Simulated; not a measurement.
## Geometry relaxation of Al (part 1 of 2)

The run: geometry relaxation of Al (2 atoms in the cell). Method and program: DFT, revPBE, plane waves (420 eV) with PAW, scalar-relativistic, no spin polarisation.

The structure was built on a prototype by a generator; it need not be a known phase. Figures and captions count atoms from 1; the log counts them from 0 in places.

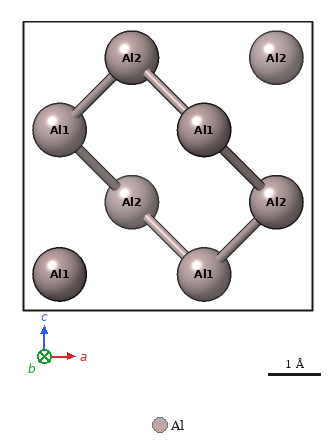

**Figure 1.** The starting structure (ball-and-stick view of the cell 4 times as large as that of the calculation, set on its symmetry axes, along the b axis; atoms are numbered from 1 in the order of the input). Near neighbours in the crystal (not all of them lie inside the picture): Al has 4 Al at 2.44 Å.

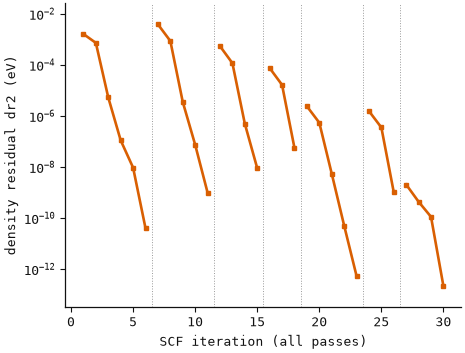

**Figure 2.** Convergence of the self-consistent field: density residual dr2 against the SCF iteration. The dotted lines part the SCF passes of the relaxation: geometry steps, rejected trials and re-solves on a re-selected basis. The 7 passes take 3 to 6 iterations each, 30 in all.

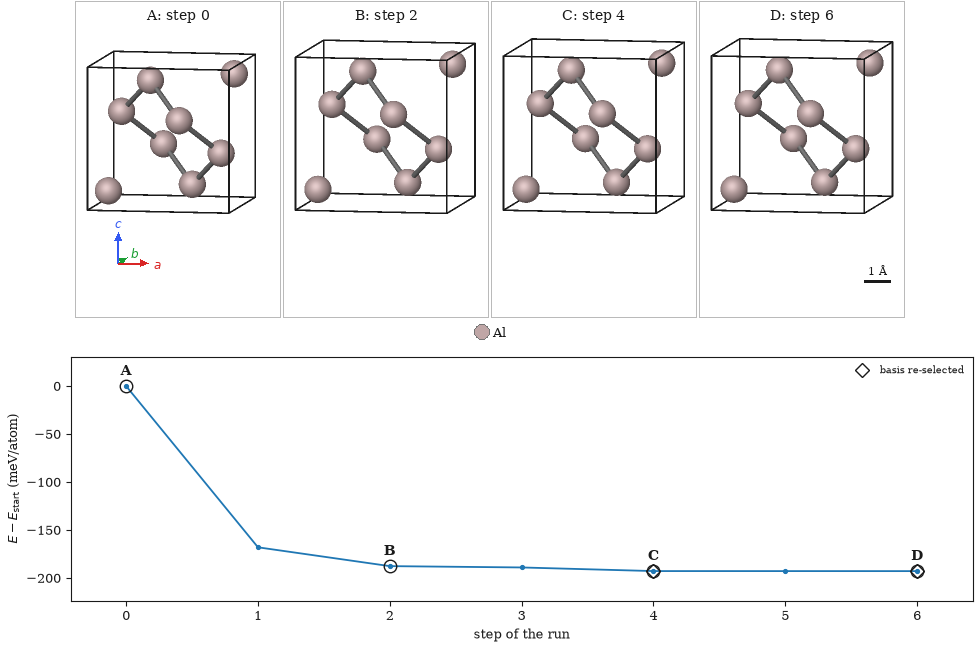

**Figure 3.** Frames of the relaxation (ball-and-stick view of the cell 4 times as large as that of the calculation, set on its symmetry axes, seen slightly off an axis) above the curves, on which the letters mark them (the first geometry is step 0 here and step 1 in the log).

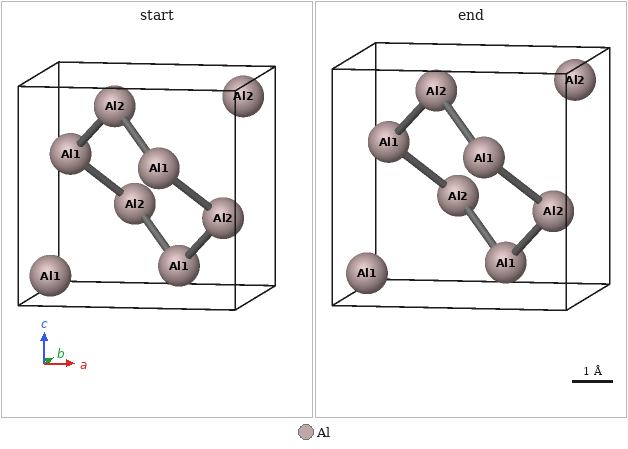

**Figure 4.** Before (left) and after (right) the relaxation, at one scale (ball-and-stick view of the cell 4 times as large as that of the calculation, set on its symmetry axes, seen slightly off an axis). After 4 geometry steps the energy has fallen by 193 meV per atom. All forces vanish by symmetry, so only the cell relaxes. Pressure: 13.01 GPa at the start and 0.01 GPa at the end. No atom moves by more than 0.005 Å relative to the cell. The volume changes by +25.7 %, with a = b = c 5.639 → 6.085 Å (+7.9 %). Among the contacts that change: Al1–Al2 2.442 → 2.635 Å. The space group stays Fd-3m (No. 227). The energy change given includes the shifts at the re-selections in mid-walk, which come without any move. A last SCF at the same geometry on a re-selected plane-wave basis shifts the energy by next to nothing (0.0 meV per atom). (Atoms are counted from 1 in the order of the input.)

These pictures come from the run below.

**The input**
```yaml
crystal:
  lattice:
    - [0.0, 2.8194727963, 2.8194727963]
    - [2.8194727963, 0.0, 2.8194727963]
    - [2.8194727963, 2.8194727963, 0.0]
  atoms:
    - { symbol: Al, position: [0.125, 0.125, 0.125] }
    - { symbol: Al, position: [0.875, 0.875, 0.875] }
hamiltonian:
  xc: revpbe
  pseudopotentials:
    kind: paw
    paw:
      Al: "pseudopotentials/Al.paw"
basis:
  ecutwfc: 420
  fft_grid_basis: typed
kpoints:
  mp_grid: { grid: [10, 10, 10], shift: [0, 0, 0] }
magnetization:
  spin_polarized: false
scf:
  occupations: { method: fermi_dirac, width: 0.1 }
relax:
  max_steps: 60
  f_tol: 0.01
  cell: {}
output:
  write_density: true
  write_potential: true
  elf: true
  volumetric_format: npy
```

**What the program printed**
```
Engine: dft, aarch64-unknown-linux-gnu
Pseudopotentials: kind: paw
Pseudopotential: Al, paw, valence charge 3, recommended cutoff 420 eV (normal), [file]
Functional definition: revPBE
  parameter kappa = 1.245
  parameter beta = 0.06672455060314922
  exchange = pbe_x(kappa = kappa, mu = beta*pi^2/3)
  correlation = pbe_c(beta = beta)
Crystal: 2 atoms, lattice volume = 44.826 Å³
Basis set: ecut = 420 eV, 893 PW (Γ), exchange–correlation on 54×54×54 points (8 copies of the dense FFT grid, shifted against one another)
Bands: 7, of which v1, the nominal top of the filled ones, is band 3 counted from 1 (2 counted from 0)
Symmetry: 48 space group operations
Space group: Fd-3m (ITA 227), of the structure as read, at distance tolerance 3.6e-5 Å
k-points: 47 of 1000
Non-local potential: Al, projectors of the file, l = 0: 2, l = 1: 2, l = 2: 1
PAW form: soft (Blöchl's): semilocal exchange-correlation on the pseudo side does not see the compensation charge
PAW frozen core: Al, regenerated for the run's functional, and the local potential with it (the file was generated under x = pbe(κ = 0.804, μ = 0.2195149727645171), c = pbe(β = 0.06672455060314922))
PAW one-centre angular grid: Al, 110 points (default); XC on 64 Gauss nodes
Initial density: superposition of atomic densities (neutral atoms: chi_scale 0, normalization atom), corrected by the library's trained network
Initial wavefunctions: pseudopotential atomic-orbital guess
Functional: x = revpbe(κ = 1.245, μ = 0.2195149727645171), c = pbe(β = 0.06672455060314922)
SCF iter   1: F=—  HF=-1077.419543 eV  |F-HF|=—  |Δ(HF+E_count)|=         —  Δρ=1.39e-3  dr2=1.65e-3  ethr=1.77e-3  ⟨swp⟩=5.6  Hψ=2982  notcnv=0
preconditioner: auto → none  [metal: Δε(μ)=0.106 eV  Ē_g=7.599 eV  σ=0.100 eV  W_gap=0.26  n_scr=8 (ndim 8)  ℏωp=13.6 eV  f_vac=0.000  D(μ)=1.13/eV (n_scr^D=8)  sad-step TF]
SCF iter   2: F=—  HF=-1077.419458 eV  |F-HF|=—  |Δ(HF+E_count)|=   8.48e-5  Δρ=9.04e-4  dr2=7.41e-4  ethr=2.75e-5  ⟨swp⟩=1.2  Hψ=721  notcnv=0
SCF iter   3: F=—  HF=-1077.419457 eV  |F-HF|=—  |Δ(HF+E_count)|=   8.14e-7  Δρ=9.04e-5  dr2=5.38e-6  ethr=1.23e-5  ⟨swp⟩=2.0  Hψ=463  notcnv=0
SCF iter   4: F=—  HF=-1077.419489 eV  |F-HF|=—  |Δ(HF+E_count)|=   3.19e-5  Δρ=1.73e-5  dr2=1.13e-7  ethr=8.96e-8  ⟨swp⟩=2.1  Hψ=466  notcnv=0
iter 5 did not close the SCF: its close was put off for the readings that it lacked (scf_convergence_deferred on its scf_iter line)
SCF iter   5: F=-1077.419489 eV  HF=-1077.419489 eV  |F-HF|=9.93e-9  |Δ(HF+E_count)|=   1.93e-8  Δρ=5.73e-6  dr2=9.61e-9  ethr=1.89e-9  ⟨swp⟩=2.0  Hψ=422  notcnv=0
SCF iter   6: F=-1077.419489 eV  HF=-1077.419489 eV  |F-HF|=7.28e-12  |Δ(HF+E_count)|=   1.18e-8  Δρ=3.31e-7  dr2=4.09e-11  ethr=1.60e-10  ⟨swp⟩=4.7  Hψ=1454  notcnv=0
SCF 1 converged in 6 iterations: F = -1077.419489 eV  dr2 = 4.09e-11
  greatest PAW one-centre occupation: 0.513 electrons in one spin orbital (limit 2), on the Al atom at site 1 (counted from 0), in its partial waves of l = 0
relax step   1: F+E_penalty+E_count = -1077.41948944 eV  Δ(F+E_penalty+E_count) = +0.000e0 eV  max|allowed force component| = 4.626e-18 eV/Å  Δτ_max = 0.0000 Å  P = +13.010 GPa  Ω = 44.826 Å³  (6 SCF iters, dr2 threshold 1.00e-7 eV, accepted)
Crystal: 2 atoms, lattice volume = 51.836 Å³
Basis set: ecut = 420 eV, 965 PW (Γ), exchange–correlation on 54×54×54 points (8 copies of the dense FFT grid, shifted against one another)
Initial density: handed on by an earlier stage of this run
Initial wavefunctions: those handed on with the density
iter 1 solved again at ethr=7.07e-5 eV; its pass at ethr=3.10e-3 eV (dr2=4.24e-3 eV) is discarded
SCF iter   1: F=—  HF=-1077.757344 eV  |F-HF|=—  |Δ(HF+E_count)|=         —  Δρ=2.52e-3  dr2=3.94e-3  ethr=7.07e-5  ⟨swp⟩=1.0  Hψ=3448  notcnv=0
preconditioner: auto → none  [metal: Δε(μ)=0.126 eV  Ē_g=7.103 eV  σ=0.100 eV  W_gap=0.30  n_scr=8 (ndim 8)  ℏωp=12.6 eV  f_vac=0.000  D(μ)=1.36/eV (n_scr^D=14)]
SCF iter   2: F=—  HF=-1077.755693 eV  |F-HF|=—  |Δ(HF+E_count)|=   1.65e-3  Δρ=1.24e-3  dr2=8.81e-4  ethr=6.57e-5  ⟨swp⟩=1.4  Hψ=362  notcnv=0
SCF iter   3: F=—  HF=-1077.755393 eV  |F-HF|=—  |Δ(HF+E_count)|=   3.01e-4  Δρ=8.99e-5  dr2=3.61e-6  ethr=1.47e-5  ⟨swp⟩=2.7  Hψ=461  notcnv=0
SCF iter   4: F=—  HF=-1077.755411 eV  |F-HF|=—  |Δ(HF+E_count)|=   1.85e-5  Δρ=9.68e-6  dr2=7.59e-8  ethr=3.33e-9  ⟨swp⟩=8.3  Hψ=1564  notcnv=0
SCF iter   5: F=-1077.755411 eV  HF=-1077.755411 eV  |F-HF|=4.22e-10  |Δ(HF+E_count)|=   1.14e-7  Δρ=1.41e-6  dr2=1.01e-9  ethr=1.27e-9  ⟨swp⟩=5.5  Hψ=1563  notcnv=0
SCF 2 converged in 5 iterations: F = -1077.755411 eV  dr2 = 1.01e-9
  greatest PAW one-centre occupation: 0.497 electrons in one spin orbital (limit 2), on the Al atom at site 1 (counted from 0), in its partial waves of l = 0
relax step   2: F+E_penalty+E_count = -1077.75541119 eV  Δ(F+E_penalty+E_count) = -3.359e-1 eV  max|allowed force component| = 1.058e-16 eV/Å  Δτ_max = 0.0000 Å  P = +3.442 GPa  Ω = 51.836 Å³  energy of the carried Pulay correction = -1.681e-3 eV  (5 SCF iters, dr2 threshold 2.00e-7 eV, accepted)
Crystal: 2 atoms, lattice volume = 54.918 Å³
Basis set: ecut = 420 eV, 1067 PW (Γ), exchange–correlation on 54×54×54 points (8 copies of the dense FFT grid, shifted against one another)
iter 1 solved again at ethr=9.62e-6 eV; its pass at ethr=3.10e-3 eV (dr2=5.77e-4 eV) is discarded
SCF iter   1: F=—  HF=-1077.794911 eV  |F-HF|=—  |Δ(HF+E_count)|=         —  Δρ=8.96e-4  dr2=5.51e-4  ethr=9.62e-6  ⟨swp⟩=1.9  Hψ=3221  notcnv=0
preconditioner: auto → none  [metal: Δε(μ)=0.072 eV  Ē_g=6.911 eV  σ=0.100 eV  W_gap=0.18  n_scr=8 (ndim 8)  ℏωp=12.3 eV  f_vac=0.000  D(μ)=1.48/eV (n_scr^D=14)]
SCF iter   2: F=—  HF=-1077.794680 eV  |F-HF|=—  |Δ(HF+E_count)|=   2.31e-4  Δρ=4.37e-4  dr2=1.19e-4  ethr=9.18e-6  ⟨swp⟩=1.1  Hψ=337  notcnv=0
SCF iter   3: F=—  HF=-1077.794635 eV  |F-HF|=—  |Δ(HF+E_count)|=   4.46e-5  Δρ=3.16e-5  dr2=5.07e-7  ethr=1.99e-6  ⟨swp⟩=2.6  Hψ=466  notcnv=0
SCF iter   4: F=-1077.794636 eV  HF=-1077.794636 eV  |F-HF|=1.68e-8  |Δ(HF+E_count)|=   6.88e-7  Δρ=3.56e-6  dr2=9.14e-9  ethr=3.33e-9  ⟨swp⟩=7.7  Hψ=1494  notcnv=0
SCF 3 converged in 4 iterations: F = -1077.794636 eV  dr2 = 9.14e-9
  greatest PAW one-centre occupation: 0.493 electrons in one spin orbital (limit 2), on the Al atom at site 1 (counted from 0), in its partial waves of l = 0
relax step   3: F+E_penalty+E_count = -1077.79463583 eV  Δ(F+E_penalty+E_count) = -3.922e-2 eV  max|allowed force component| = 8.789e-17 eV/Å  Δτ_max = 0.0000 Å  P = +0.828 GPa  Ω = 54.918 Å³  energy of the carried Pulay correction = -2.346e-3 eV  (4 SCF iters, dr2 threshold 2.00e-7 eV, accepted)
Crystal: 2 atoms, lattice volume = 56.145 Å³
iter 1 solved again at ethr=1.35e-6 eV; its pass at ethr=3.10e-3 eV (dr2=8.11e-5 eV) is discarded
SCF iter   1: F=—  HF=-1077.797445 eV  |F-HF|=—  |Δ(HF+E_count)|=         —  Δρ=3.30e-4  dr2=7.67e-5  ethr=1.35e-6  ⟨swp⟩=2.0  Hψ=3143  notcnv=0
preconditioner: auto → none  [metal: Δε(μ)=0.049 eV  Ē_g=6.838 eV  σ=0.100 eV  W_gap=0.12  n_scr=8 (ndim 8)  ℏωp=12.1 eV  f_vac=0.000  D(μ)=1.53/eV (n_scr^D=14)]
SCF iter   2: F=—  HF=-1077.797406 eV  |F-HF|=—  |Δ(HF+E_count)|=   3.95e-5  Δρ=1.62e-4  dr2=1.68e-5  ethr=1.28e-6  ⟨swp⟩=1.1  Hψ=343  notcnv=0
SCF iter   3: F=-1077.797400 eV  HF=-1077.797400 eV  |F-HF|=6.51e-8  |Δ(HF+E_count)|=   5.48e-6  Δρ=1.02e-5  dr2=5.68e-8  ethr=3.33e-9  ⟨swp⟩=6.6  Hψ=1736  notcnv=0
SCF 4 converged in 3 iterations: F = -1077.797400 eV  dr2 = 5.68e-8
  greatest PAW one-centre occupation: 0.491 electrons in one spin orbital (limit 2), on the Al atom at site 1 (counted from 0), in its partial waves of l = 0
```

Timing: the revPBE relaxation behind this (2 atoms in its input) took 4.8 s of wall time on 2 threads (processor not recorded). The program was a development build.
